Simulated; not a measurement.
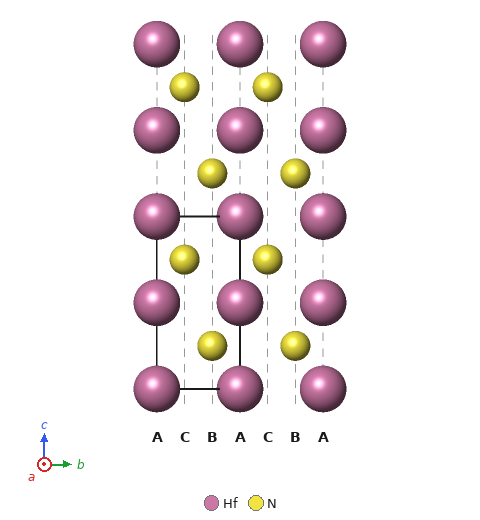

The picture looks along a close-packed row of the hexagonal mesh; c points upwards. The dashed lines mark the three columns A (0, 0), B (1/3, 2/3) and C (2/3, 1/3). The sequence starts with the first layer at or above the cell's origin.

HfN: the end point of a relaxation with DFT PBEsol, scalar-relativistic, plane waves, PAW; the starting structure was generated, so it need not be a known form of this composition.

Read off the stacking sequence over one period.

Answer. Hf(A) – N(B) – Hf(A) – N(C) (four layers in 5.61 Å).

How are the N layers alone stacked?

Answer. N layers alone: BC, the hexagonal close-packed type.

Which positions between or in the N layers do the other atoms fill?

Answer. Hf: two octahedral sites (per hexagonal cell).

Heights of the layers:

```
layer  atoms (column)  height (Å)  to next (Å)
    1           Hf(A)        0.00         1.40
    2            N(B)        1.40         1.40
    3           Hf(A)        2.81         1.40
    4            N(C)        4.21         1.40
```

Run time: the PBEsol elastic-constant run behind this (4 atoms in its input) took 1.8 min (wall time) on 4 threads (processor not recorded). The program was a development build.
